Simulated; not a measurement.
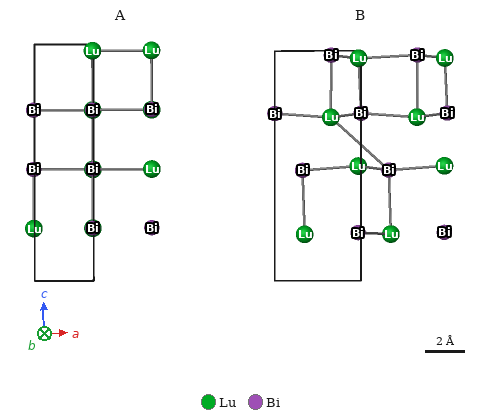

Two geometries of solid LuBi (built on the 4H polytype type), drawn at one scale. One is the start of a relaxation, the other its converged end. Style: ball-and-stick. Shown: the cell of the calculation, repeated 2 × 1 × 1 with one cell outlined, along the b axis.

Level of theory: DFT, PBEsol, plane waves, PAW. Settings: plane-wave cutoff 420 eV; k-point mesh 6 × 6 × 2; occupations fermi dirac; smearing width 0.05 eV; no spin polarisation; cell and atoms relaxed; force threshold 0.01 eV/Å; at most 120 steps.

Question: Which geometry has the lower energy?

Answer: Structure A is the relaxed one. Case: shaken. A Lu atom moves most relative to the cell: 1.14 Å roughly along [−2 −1 0]. Largest moves by element: Lu 1.14 Å, Bi 1.04 Å. Cell: a 5.193 → 4.334 Å (−16.5 %), b 5.256 → 6.128 Å (+16.6 %), c 11.919 → 12.260 Å (+2.9 %), α 89.6° → 90.0°, γ 120.6° → 135.0°. Volume −17.8 %. Near-neighbour distances that change, for instance: Bi–Lu 6.177 → 3.065 Å, Bi–Lu 6.058 → 3.065 Å, Bi–Lu 5.890 → 3.065 Å, Bi–Lu 4.067 → 3.065 Å. New bonds form: Bi–Lu (5.89 → 3.07 Å), Bi–Lu (6.05 → 3.07 Å), Bi–Lu (6.06 → 3.07 Å), Bi–Lu (6.18 → 3.07 Å). Bond angles that change, for instance: Bi–Lu–Bi 114.0° → 180.0°, Lu–Bi–Lu 114.0° → 180.0°, Bi–Lu–Bi 117.4° → 180.0°. The space group (tolerance 0.01 Å) goes from P1 (No. 1) to Fm-3m (No. 225). The energy falls by 505 meV per atom in 13 accepted moves (15 points after the start). The largest force component goes from 2 to 0.00025 eV/Å. The pressure goes from 0.67 to 0.01 GPa. The SCF was repeated twice at an unchanged geometry on a basis and grid sized afresh for the cell, which shifted the energy by 1.9 meV per atom at most. Cost: 3 min on 4 threads of AMD EPYC 9R45 96-Core Processor (Zen 5) (shared host), peak memory 1.4 GiB.
